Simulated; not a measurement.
## Run report: C, geometry relaxation (part 2 of 3)

Continued. System: C (20 atoms in the cell). Method: DFT PBE, scalar-relativistic, plane waves, PAW, no spin polarisation; cutoff 420 eV, 1×1×31 k-mesh, Gaussian smearing of 0.05 eV. It belongs to a series of runs on one base structure; here: (5,5) tube.

Geometry of the input (Å; fractional positions):
```
15.2000  0.0000  0.0000
0.0000  15.6000  0.0000
0.0000  0.0000  2.4665
C  0.7188  0.5453  0.5000
C  0.6497  0.6620  1.0000
C  0.5234  0.7167  0.5000
C  0.3882  0.6887  1.0000
C  0.2957  0.5886  0.5000
C  0.2812  0.4547  1.0000
C  0.3503  0.3380  0.5000
C  0.4766  0.2833  1.0000
C  0.6118  0.3113  0.5000
C  0.7043  0.4114  1.0000
C  0.7043  0.5886  1.0000
C  0.6118  0.6887  0.5000
C  0.4766  0.7167  1.0000
C  0.3503  0.6620  0.5000
C  0.2812  0.5453  1.0000
C  0.2957  0.4114  0.5000
C  0.3882  0.3113  1.0000
C  0.5234  0.2833  0.5000
C  0.6497  0.3380  1.0000
C  0.7188  0.4547  0.5000
```

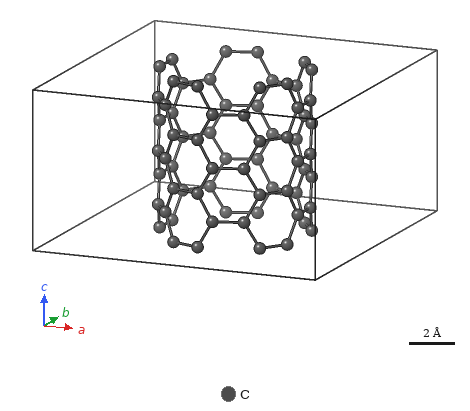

Figure 1. The geometry at step 2 of the log (ball-and-stick view of the 3 repeat of the cell, with the vacuum cut short, seen slightly off an axis).

**Log, continued**
```
SCF iter   1: F=—  HF=-5015.429674 eV  |F-HF|=—  |Δ(HF+E_count)|=         —  Δρ=2.37e-6  dr2=1.55e-8  ethr=6.35e-7  ⟨swp⟩=7.8  Hψ=10106  notcnv=0  defer=15
eigensolver tolerance schedule: the retry pair's looser diagonalisation over-reported the residual by 32798.66 of it (diagonalisation noise at an unbounded share of the residual, at the tolerance the schedule requests for it); recorded, not acted on — ethr = c·dr2/N_el stays at c = 1.0e-1
preconditioner: auto → Resta (q_TF=auto, 1.958 Å⁻¹)  ε∞=1.9  [insulator: Δε(μ)=0.158 eV  Ē_g=14.094 eV  σ=0.050 eV  W_gap=0.97  n_scr=68 (ndim 8)  ℏωp=13.7 eV  f_vac=0.658  D(μ)=0.24/eV (n_scr^D=0)  ε∞_Penn≈1.9  vacuum switching on, ρ_ref=1.4e-2 e/Å³]
SCF iter   2: F=—  HF=-5015.429930 eV  |F-HF|=—  |Δ(HF+E_count)|=   2.56e-4  Δρ=1.27e-6  dr2=6.33e-9  ethr=1.94e-11  ⟨swp⟩=4.0  Hψ=2769  notcnv=0  defer=13
SCF iter   3: F=—  HF=-5015.429931 eV  |F-HF|=—  |Δ(HF+E_count)|=   6.09e-7  Δρ=7.36e-7  dr2=1.74e-9  ethr=7.92e-12  ⟨swp⟩=2.1  Hψ=1124  notcnv=0  defer=13
SCF iter   4: F=—  HF=-5015.429932 eV  |F-HF|=—  |Δ(HF+E_count)|=   4.35e-7  Δρ=2.61e-7  dr2=1.05e-9  ethr=2.18e-12  ⟨swp⟩=2.8  Hψ=1334  notcnv=0  defer=13
SCF iter   5: F=-5015.429932 eV  HF=-5015.429932 eV  |F-HF|=1.27e-11  |Δ(HF+E_count)|=   1.06e-7  Δρ=7.58e-8  dr2=2.34e-11  ethr=1.00e-12  ⟨swp⟩=23.5  Hψ=7613  notcnv=0
SCF 5 converged in 5 iterations: F = -5015.429932 eV  dr2 = 2.34e-11
relax step   5: F+E_penalty+E_count = -5015.42993165 eV  Δ(F+E_penalty+E_count) = -1.167e-4 eV  max|allowed force component| = 2.106e-3 eV/Å  Δτ_max = 0.0000 Å  P = -0.002 GPa  Ω = 584.969 Å³  fix = [a, b, alpha, beta, gamma]  reactions: a -0.001, b +0.001 GPa  stress off target by 5.90e-3 GPa on what of the cell is left free  SCF on the basis re-selected at this cell (its energy is not comparable with the rows above)  (5 SCF iters)
basis re-selected at this cell: Δ(F+E_penalty+E_count) = -1.167e-4 eV, ΔP = +0.001 GPa vs the last step (what re-selecting the basis moved, of the pressure what is left beyond the Pulay correction that the steps carried, after the strain that the cell walked since its last selection, with what the two solves' SCF thresholds leave and, on support functions, any second-order correction that the steps lacked; it is no measure of the basis error at this ecutwfc). This SCF's stress stands 5.90e-3 GPa from its target on what of the cell is left free (relax.cell.stress_tol is 3.00e-2 GPa) and its largest allowed force component is 2.11e-3 eV/Å (relax.f_tol is 2.00e-2 eV/Å): within both
WARN: The output density's exchange-correlation potential varies sharply where the density is thin. Do not read a vacuum level from v_tot or v_xc, or from such a field of the output density. On a cell that repeats whose density bears no net charge and no dipole along the vacuum's axis use v_es (v_loc + v_h of the components); under efield.dipole_correction with no amplitude use v_es + v_field, which holds any external_charges[].barrier, or the levels of the report's work_function block, which leave it out; under a non-zero efield.amplitude the vacuum is tilted and has no level; on a cell that repeats and bears such a dipole with no correction it is tilted too, and efield.dipole_correction with no amplitude gives each side of its ramp a level where efield: is served; in a cell that repeats whose density bears a net charge (total_charge, or a fill off its count) it is curved and has none; of a slab under crystal.periodic whose density bears no net charge use v_es, which has a level on each side, short of where the two are joined; of another it falls or rises all the way out and has none; of a slab beside external_charges read slab_vacuum_level instead, which it has where they leave it neutral. The grid or the basis barely resolves most such structure, and the values can differ between equally converged runs; as a rule a tighter scf.convergence.dr2_threshold does not remove it. Where the density itself ripples (under the LDA too) a higher basis.ecutwfc lessens it. The files hold the spikes' plane waves up to the density's cutoff. Files: v_tot_of_output_density and the like, and their columns of v_z.tsv (output.write_potential); v_xc_of_output_density and the like, and their columns of v_comp_z.tsv (output.write_potential_components). Measured: with its Gaussian average of σ = 0.25 Å subtracted twice, the exchange-correlation potential is over 0.1 eV at 2332 of the grid points where the equally averaged density (valence and model cores) is under 1e-3 e/Å³, and 0.853 eV at the most among them, at an averaged density of 3.1e-4 e/Å³. The input density's (outcome.potential() and, of a run that writes arrays, v_tot and v_xc) is over 0.1 eV, so measured, at 2322 points of its own thin density, 0.853 eV at the most. See output.write_potential in the manual, Limitations
SCF converged after 5 iterations
Free energy (F): -5015.429932 eV
Harris-Foulkes:  -5015.429932 eV  (|F-HF|=1.27e-11)
Internal energy: -5015.429635 eV  (E = F + TS)
E sigma→0 (E₀):  -5015.429783 eV
Entropy (-TS):   -0.000297 eV (-0.015 meV/atom)
Fermi energy:    -0.813598 eV
--- Per-component energies (eV) ---
  E_band       = -805.461523
  E_kinetic    = 1813.908305
  E_local      = -22182.079160  (includes V_loc(G=0)·N_el)
  E_nonlocal   = 545.061007
  E_hartree    = 10169.391517
  E_xc         = -957.887923
  E_vxc        = -1185.743713  (∫ρ·V_xc dr)
  E_paw        = -1986.331753  (= ΣΔE_a)
  E_vpaw       = -135.390941  (= ΣTr[D̂ρ^β])
  E_aug_tail   = 0.000150  (compensation charges beyond the density's cutoff)
  E_ewald      = 7582.508221
  E_smearing   = -0.000297  (= −TS)
  E_closure    = 0.000000  (closes the sum)
  Σ components = -5015.429932   (vs F -5015.429932, Δ=0.00e0)
--- Forces (eV/Å), atoms counted from 1 ---
  atom   1  C      0.00042332    -0.00196038     0.00000000
  atom   2  C      0.00164776    -0.00144181     0.00000000
  atom   3  C      0.00210585    -0.00022210     0.00000000
  atom   4  C      0.00177377     0.00103376     0.00000000
  atom   5  C      0.00091184     0.00196666     0.00000000
  atom   6  C     -0.00042332     0.00196038     0.00000000
  atom   7  C     -0.00164776     0.00144181     0.00000000
  atom   8  C     -0.00210585     0.00022210     0.00000000
  atom   9  C     -0.00177377    -0.00103376     0.00000000
  atom  10  C     -0.00091184    -0.00196666     0.00000000
  atom  11  C     -0.00091184     0.00196666     0.00000000
  atom  12  C     -0.00177377     0.00103376     0.00000000
  atom  13  C     -0.00210585    -0.00022210     0.00000000
  atom  14  C     -0.00164776    -0.00144181     0.00000000
  atom  15  C     -0.00042332    -0.00196038     0.00000000
  atom  16  C      0.00091184    -0.00196666     0.00000000
  atom  17  C      0.00177377    -0.00103376     0.00000000
  atom  18  C      0.00210585     0.00022210     0.00000000
  atom  19  C      0.00164776     0.00144181     0.00000000
  atom  20  C      0.00042332     0.00196038     0.00000000
  max |Σ_I F_I| component: 5.42e-19 eV/Å
--- Stress (GPa, compression-positive) ---
       -0.001280       0.000000       0.000000
        0.000000       0.000557      -0.000000
        0.000000      -0.000000      -0.005899
  P = ⅓ Tr σ = -0.0022 GPa (-0.022 kbar)
--- Band table (eV; the first three rows and the last of 16) ---
  k-point 0: bands = ["-20.6191", "-20.3539", "-20.3538", "-19.5761", "-19.5761", "-18.3336", "-18.3336", "-16.7033", "-16.7032", "-15.1959", "-14.0201", "-12.2422", "-12.2422", "-9.8543", "-9.8542", "-8.7580", "-8.4602", "-8.4600", "-8.0161", "-8.0160", "-7.3828", "-7.1421", "-7.1419", "-6.5568", "-6.5567", "-6.4531", "-6.4531", "-5.7327", "-5.7327", "-5.4402", "-5.4402", "-4.9519", "-4.9519", "-4.4058", "-4.4058", "-4.0731", "-3.9983", "-3.9978", "-3.9263", "-2.8058", "0.6407", "1.9913", "1.9977", "2.1987", "3.0627", "3.1094", "3.1604", "3.2421", "3.6553", "3.9253", "3.9802", "4.0300", "4.1429", "4.1522", "5.1575", "5.2207", "5.3515", "5.4206", "5.4669", "5.4783"]
  k-point 1: bands = ["-20.6006", "-20.3354", "-20.3353", "-19.5579", "-19.5579", "-18.3158", "-18.3157", "-16.6862", "-16.6862", "-15.1800", "-14.0047", "-12.2295", "-12.2294", "-9.8476", "-9.8474", "-8.7365", "-8.4394", "-8.4392", "-8.0064", "-8.0064", "-7.4678", "-7.2262", "-7.2261", "-6.5552", "-6.5550", "-6.5342", "-6.5342", "-5.7131", "-5.7131", "-5.5130", "-5.5129", "-4.9889", "-4.9888", "-4.4664", "-4.4664", "-4.1086", "-4.0030", "-3.9785", "-3.9780", "-2.7846", "0.6384", "1.9889", "1.9951", "2.2235", "3.0880", "3.1344", "3.1855", "3.2664", "3.6804", "3.9454", "3.9970", "4.0550", "4.1416", "4.1541", "5.1823", "5.2441", "5.3766", "5.4382", "5.4615", "5.4728"]
  k-point 2: bands = ["-20.5450", "-20.2800", "-20.2799", "-19.5032", "-19.5032", "-18.2623", "-18.2623", "-16.6350", "-16.6350", "-15.1323", "-13.9588", "-12.1918", "-12.1918", "-9.8288", "-9.8287", "-8.6720", "-8.3772", "-8.3771", "-7.9809", "-7.9808", "-7.7133", "-7.4690", "-7.4690", "-6.7670", "-6.7670", "-6.5549", "-6.5547", "-5.7144", "-5.7143", "-5.6544", "-5.6544", "-5.1175", "-5.1174", "-4.6219", "-4.6218", "-4.2249", "-4.2145", "-3.9195", "-3.9191", "-2.7209", "0.6292", "1.9785", "1.9839", "2.2976", "3.1638", "3.2096", "3.2605", "3.3393", "3.7555", "3.9918", "4.0252", "4.1297", "4.1432", "4.1736", "5.2558", "5.3055", "5.4239", "5.4259", "5.4578", "5.4622"]
  k-point 15: bands = ["-16.5680", "-16.3289", "-16.3288", "-16.0393", "-15.8124", "-15.8123", "-15.6689", "-15.6689", "-15.2824", "-15.2824", "-14.0374", "-14.0374", "-13.6596", "-13.6596", "-12.7736", "-12.7736", "-12.2869", "-12.2868", "-11.6676", "-11.1926", "-10.0032", "-9.5636", "-8.8690", "-8.8690", "-8.5080", "-8.5079", "-7.6309", "-7.6309", "-7.4807", "-7.4807", "-4.0828", "-3.8729", "-3.8729", "-3.5311", "-3.4004", "-3.4003", "-3.3845", "-3.3845", "-3.1725", "-3.1725", "0.4236", "0.4236", "0.6203", "0.6204", "1.1589", "1.1592", "1.6106", "1.6107", "1.6429", "2.1790", "6.4742", "6.4772", "6.5727", "6.5739", "7.6893", "7.8573", "7.8594", "8.0699", "8.0812", "8.3594"]
--- Relaxed structure (4 steps of the walk, 4 accepted, 1 SCFs on fresh bases) ---
  F+E_penalty+E_count = -5015.42993165 eV   max|allowed force component| = 2.106e-3 eV/Å   (the final SCF, on the basis selected at the relaxed cell)
  cell:  # Å, volume = 584.9691 Å³
    - [15.2, 0.0, 0.0]
    - [0.0, 15.6, 0.0]
    - [0.0, 0.0, 2.466974760668385]
  atoms:
    - { symbol: C, position: [0.7211173405500959, 0.5457408738118343, 0.49999999999999994] }
    - { symbol: C, position: [0.6512841256671159, 0.6636225161811441, 0.9999999999999999] }
    - { symbol: C, position: [0.5236757871732631, 0.7189982074057488, 0.49999999999999994] }
    - { symbol: C, position: [0.38702745154453594, 0.6907370867792828, 0.9999999999999999] }
    - { symbol: C, position: [0.293518148976264, 0.589619310844263, 0.49999999999999994] }
    - { symbol: C, position: [0.27888265944990387, 0.45425912618816594, 0.9999999999999999] }
    - { symbol: C, position: [0.3487158743328839, 0.33637748381885607, 0.49999999999999994] }
    - { symbol: C, position: [0.47632421282673676, 0.2810017925942513, 0.9999999999999999] }
    - { symbol: C, position: [0.612972548455464, 0.3092629132207175, 0.49999999999999994] }
    - { symbol: C, position: [0.706481851023736, 0.4103806891557371, 0.9999999999999999] }
    - { symbol: C, position: [0.706481851023736, 0.589619310844263, 0.9999999999999999] }
    - { symbol: C, position: [0.612972548455464, 0.6907370867792828, 0.49999999999999994] }
    - { symbol: C, position: [0.47632421282673676, 0.7189982074057488, 0.9999999999999999] }
    - { symbol: C, position: [0.3487158743328839, 0.6636225161811441, 0.49999999999999994] }
    - { symbol: C, position: [0.27888265944990387, 0.5457408738118343, 0.9999999999999999] }
    - { symbol: C, position: [0.293518148976264, 0.4103806891557371, 0.49999999999999994] }
    - { symbol: C, position: [0.38702745154453594, 0.3092629132207175, 0.9999999999999999] }
    - { symbol: C, position: [0.5236757871732631, 0.2810017925942513, 0.49999999999999994] }
    - { symbol: C, position: [0.6512841256671159, 0.33637748381885607, 0.9999999999999999] }
    - { symbol: C, position: [0.7211173405500959, 0.45425912618816594, 0.49999999999999994] }
--- Löwdin populations: 20 sites ---
  site symbol       q [e]
     0      C      3.9581
     1      C      3.9581
     2      C      3.9581
     3      C      3.9581
     4      C      3.9581
     5      C      3.9581
     6      C      3.9581
     7      C      3.9581
     8      C      3.9581
     9      C      3.9581
    10      C      3.9581
    11      C      3.9581
    12      C      3.9581
    13      C      3.9581
    14      C      3.9581
    15      C      3.9581
    16      C      3.9581
    17      C      3.9581
    18      C      3.9581
    19      C      3.9581
  spilling = 0.010467 (of n_electrons = 80.000000)
```

**File populations.tsv**
```
# site	symbol	l	j	q
# orbitals = lowdin
# n_electrons = 80.000000
# spilling = 0.010467
0	C	0_2S	-	0.915863
0	C	1_2P	-	3.042274
1	C	0_2S	-	0.915863
1	C	1_2P	-	3.042265
2	C	0_2S	-	0.915858
2	C	1_2P	-	3.042273
3	C	0_2S	-	0.915859
3	C	1_2P	-	3.042277
4	C	0_2S	-	0.915864
4	C	1_2P	-	3.042271
5	C	0_2S	-	0.915863
5	C	1_2P	-	3.042274
6	C	0_2S	-	0.915863
6	C	1_2P	-	3.042265
7	C	0_2S	-	0.915858
7	C	1_2P	-	3.042273
8	C	0_2S	-	0.915859
8	C	1_2P	-	3.042277
9	C	0_2S	-	0.915864
9	C	1_2P	-	3.042271
10	C	0_2S	-	0.915864
10	C	1_2P	-	3.042271
11	C	0_2S	-	0.915859
11	C	1_2P	-	3.042277
12	C	0_2S	-	0.915858
12	C	1_2P	-	3.042273
13	C	0_2S	-	0.915863
13	C	1_2P	-	3.042265
14	C	0_2S	-	0.915863
14	C	1_2P	-	3.042274
15	C	0_2S	-	0.915864
15	C	1_2P	-	3.042271
16	C	0_2S	-	0.915859
16	C	1_2P	-	3.042277
17	C	0_2S	-	0.915858
17	C	1_2P	-	3.042273
18	C	0_2S	-	0.915863
18	C	1_2P	-	3.042265
19	C	0_2S	-	0.915863
19	C	1_2P	-	3.042274
```

**Trajectory as extended XYZ (Å, eV, eV/Å), 5 frames, from step=1 to step=5**
```
20
Lattice="15.2000 0.0000 0.0000 0.0000 15.6000 0.0000 0.0000 0.0000 2.4665" Properties=species:S:1:pos:R:3:forces:R:3 step=1 energy=-5015.36396 pressure_GPa=1.35
C    10.9254    8.5068    1.2333    0.1722   0.0847   0.0000
C     9.8748   10.3265    2.4665    0.0894   0.1698   0.0000
C     7.9554   11.1811    1.2333   -0.0273   0.1899   0.0000
C     5.9002   10.7442    2.4665   -0.1339   0.1378   0.0000
C     4.4942    9.1828    1.2333   -0.1894   0.0326   0.0000
C     4.2746    7.0932    2.4665   -0.1722  -0.0847   0.0000
C     5.3252    5.2735    1.2333   -0.0894  -0.1698   0.0000
C     7.2446    4.4189    2.4665    0.0273  -0.1899   0.0000
C     9.2998    4.8558    1.2333    0.1339  -0.1378   0.0000
C    10.7058    6.4172    2.4665    0.1894  -0.0326   0.0000
C    10.7058    9.1828    2.4665    0.1894   0.0326   0.0000
C     9.2998   10.7442    1.2333    0.1339   0.1378   0.0000
C     7.2446   11.1811    2.4665    0.0273   0.1899   0.0000
C     5.3252   10.3265    1.2333   -0.0894   0.1698   0.0000
C     4.2746    8.5068    2.4665   -0.1722   0.0847   0.0000
C     4.4942    6.4172    1.2333   -0.1894  -0.0326   0.0000
C     5.9002    4.8558    2.4665   -0.1339  -0.1378   0.0000
C     7.9554    4.4189    1.2333   -0.0273  -0.1899   0.0000
C     9.8748    5.2735    2.4665    0.0894  -0.1698   0.0000
C    10.9254    7.0932    1.2333    0.1722  -0.0847   0.0000
20
Lattice="15.2000 0.0000 0.0000 0.0000 15.6000 0.0000 0.0000 0.0000 2.4644" Properties=species:S:1:pos:R:3:forces:R:3 step=2 energy=-5015.42567 pressure_GPa=0.42
C    10.9530    8.5114    1.2322    0.0301   0.0766   0.0000
C     9.8945   10.3463    2.4644   -0.0206   0.0795   0.0000
C     7.9596   11.2085    1.2322   -0.0634   0.0522   0.0000
C     5.8873   10.7689    2.4644   -0.0820   0.0050   0.0000
C     4.4692    9.1953    1.2322   -0.0693  -0.0441   0.0000
C     4.2470    7.0886    2.4644   -0.0301  -0.0766   0.0000
C     5.3055    5.2537    1.2322    0.0206  -0.0795   0.0000
C     7.2404    4.3915    2.4644    0.0634  -0.0522   0.0000
C     9.3127    4.8311    1.2322    0.0820  -0.0050   0.0000
C    10.7308    6.4047    2.4644    0.0693   0.0441   0.0000
C    10.7308    9.1953    2.4644    0.0693  -0.0441   0.0000
C     9.3127   10.7689    1.2322    0.0820   0.0050   0.0000
C     7.2404   11.2085    2.4644    0.0634   0.0522   0.0000
C     5.3055   10.3463    1.2322    0.0206   0.0795   0.0000
C     4.2470    8.5114    2.4644   -0.0301   0.0766   0.0000
C     4.4692    6.4047    1.2322   -0.0693   0.0441   0.0000
C     5.8873    4.8311    2.4644   -0.0820  -0.0050   0.0000
C     7.9596    4.3915    1.2322   -0.0634  -0.0522   0.0000
C     9.8945    5.2537    2.4644   -0.0206  -0.0795   0.0000
C    10.9530    7.0886    1.2322    0.0301  -0.0766   0.0000
20
Lattice="15.2000 0.0000 0.0000 0.0000 15.6000 0.0000 0.0000 0.0000 2.4668" Properties=species:S:1:pos:R:3:forces:R:3 step=3 energy=-5015.42973 pressure_GPa=0.02
C    10.9606    8.5132    1.2334   -0.0041   0.0334   0.0000
C     9.8995   10.3521    2.4668   -0.0232   0.0248   0.0000
C     7.9602   11.2161    1.2334   -0.0331   0.0064   0.0000
C     5.8833   10.7754    2.4668   -0.0305  -0.0142   0.0000
C     4.4620    9.1982    1.2334   -0.0165  -0.0298   0.0000
C     4.2394    7.0868    2.4668    0.0041  -0.0334   0.0000
C     5.3005    5.2479    1.2334    0.0232  -0.0248   0.0000
C     7.2398    4.3839    2.4668    0.0331  -0.0064   0.0000
C     9.3167    4.8246    1.2334    0.0305   0.0142   0.0000
C    10.7380    6.4018    2.4668    0.0165   0.0298   0.0000
C    10.7380    9.1982    2.4668    0.0165  -0.0298   0.0000
C     9.3167   10.7754    1.2334    0.0305  -0.0142   0.0000
C     7.2398   11.2161    2.4668    0.0331   0.0064   0.0000
C     5.3005   10.3521    1.2334    0.0232   0.0248   0.0000
C     4.2394    8.5132    2.4668    0.0041   0.0334   0.0000
C     4.4620    6.4018    1.2334   -0.0165   0.0298   0.0000
C     5.8833    4.8246    2.4668   -0.0305   0.0142   0.0000
C     7.9602    4.3839    1.2334   -0.0331  -0.0064   0.0000
C     9.8995    5.2479    2.4668   -0.0232  -0.0248   0.0000
C    10.9606    7.0868    1.2334   -0.0041  -0.0334   0.0000
20
Lattice="15.2000 0.0000 0.0000 0.0000 15.6000 0.0000 0.0000 0.0000 2.4670" Properties=species:S:1:pos:R:3:forces:R:3 step=4 energy=-5015.42982 pressure_GPa=-0.00
C    10.9610    8.5136    1.2335    0.0004  -0.0020   0.0000
C     9.8995   10.3525    2.4670    0.0017  -0.0015   0.0000
C     7.9599   11.2164    1.2335    0.0021  -0.0002   0.0000
C     5.8828   10.7755    2.4670    0.0018   0.0010   0.0000
C     4.4615    9.1981    1.2335    0.0009   0.0020   0.0000
C     4.2390    7.0864    2.4670   -0.0004   0.0020   0.0000
C     5.3005    5.2475    1.2335   -0.0017   0.0015   0.0000
C     7.2401    4.3836    2.4670   -0.0021   0.0002   0.0000
C     9.3172    4.8245    1.2335   -0.0018  -0.0010   0.0000
C    10.7385    6.4019    2.4670   -0.0009  -0.0020   0.0000
C    10.7385    9.1981    2.4670   -0.0009   0.0020   0.0000
C     9.3172   10.7755    1.2335   -0.0018   0.0010   0.0000
C     7.2401   11.2164    2.4670   -0.0021  -0.0002   0.0000
C     5.3005   10.3525    1.2335   -0.0017  -0.0015   0.0000
C     4.2390    8.5136    2.4670   -0.0004  -0.0020   0.0000
C     4.4615    6.4019    1.2335    0.0009  -0.0020   0.0000
C     5.8828    4.8245    2.4670    0.0018  -0.0010   0.0000
C     7.9599    4.3836    1.2335    0.0021   0.0002   0.0000
C     9.8995    5.2475    2.4670    0.0017   0.0015   0.0000
C    10.9610    7.0864    1.2335    0.0004   0.0020   0.0000
```

Run time: a run of the PBE cell relaxation behind this (20 atoms in its input) took 78 s of wall time on 4 threads of Arm Neoverse V1, with a peak memory of 1.3 GiB. The command was `dft run input.yaml --threads 4 --pin off --max-ram 12288MiB --backend cpu --events-out ev --progress --plain --runs-dir out`. The host was shared, so the time is rough. The program was a development build.
